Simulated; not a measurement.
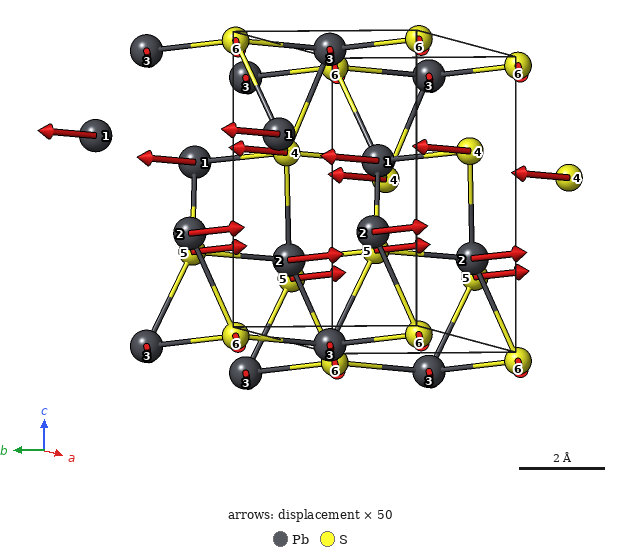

This is a relaxation of a crystal of PbS (a generated structure, set up in P3_212) (coarse preliminary run). The starting structure is drawn; red arrows show the displacements (the part carried along by the change of the cell is left out), magnified 50 times.

Style: ball-and-stick. Shown: the cell of the calculation, repeated 2 × 2 × 1 with one cell outlined, from a free direction.

The calculation used an electronic-structure code, DFT PBE, scalar-relativistic, plane waves, PAW.

Input file:
```yaml
crystal:
  lattice:
    - [4.3391401, 0.0, 0.0]
    - [-2.16957005, 3.75780556, 0.0]
    - [0.0, 0.0, 7.09299229]
  atoms:
    - { symbol: Pb, position: [0.16207985, 0.83792015, 0.66666667] }
    - { symbol: Pb, position: [0.16207985, 0.3241597, 0.33333333] }
    - { symbol: Pb, position: [0.6758403, 0.83792015, 0.0] }
    - { symbol: S, position: [0.83792015, 0.16207985, 0.66666667] }
    - { symbol: S, position: [0.83792015, 0.6758403, 0.33333333] }
    - { symbol: S, position: [0.3241597, 0.16207985, 0.0] }
basis:
  ecutwfc: 420
kpoints:
  mp_grid: { grid: [6, 6, 4] }
hamiltonian:
  xc: pbe
scf:
  occupations: { method: gaussian, width: 0.1 }
  lower_state_search: "off"
output:
  forces: true
  stress: true
  eigenvalues: true
relax:
  adjacent_minimum: "off"
  f_tol: 0.04
  max_steps: 70
  cell: { stress_tol: 0.4 }
```

Command:
```bash
dft run input.yaml --threads 1 --pin off --max-ram 2560MiB --backend cpu --events-out ev --progress --plain --runs-dir out
```

**Describe the change and its energy.**

The energy falls by 1135 meV per atom in 7 accepted moves (10 points after the start). Largest force component: 1.4 eV/Å at the start, 0.0087 eV/Å at the end. Pressure: 49.23 GPa at the start and 0.08 GPa at the end. The line search rejected the trial step at point 6 of the run, counted from 0. At 2 points the geometry stayed and the basis and grid were re-selected for the new cell (energy shift of 11.7 meV per atom at most each time). The largest moves relative to the cell, 0.031 Å, are those of Pb1, Pb2, Pb3, S4, S5 and S6. Pb3 goes along [2 1 0]. By element the largest moves are Pb 0.031 Å, S 0.031 Å. Cell: a = b 4.339 → 4.982 Å (+14.8 %), c 7.093 → 8.471 Å (+19.4 %). Volume +57.5 %. Among the contacts that change: Pb1–S5 2.660 → 3.152 Å, Pb1–S4 2.540 → 2.917 Å, Pb1–S4 (another image) 2.436 → 2.797 Å. The space group stays P3_212 (No. 153). The run took 2.4 min on 1 thread of Arm Neoverse V1, with other jobs on the host, peak memory 0.43 GiB.
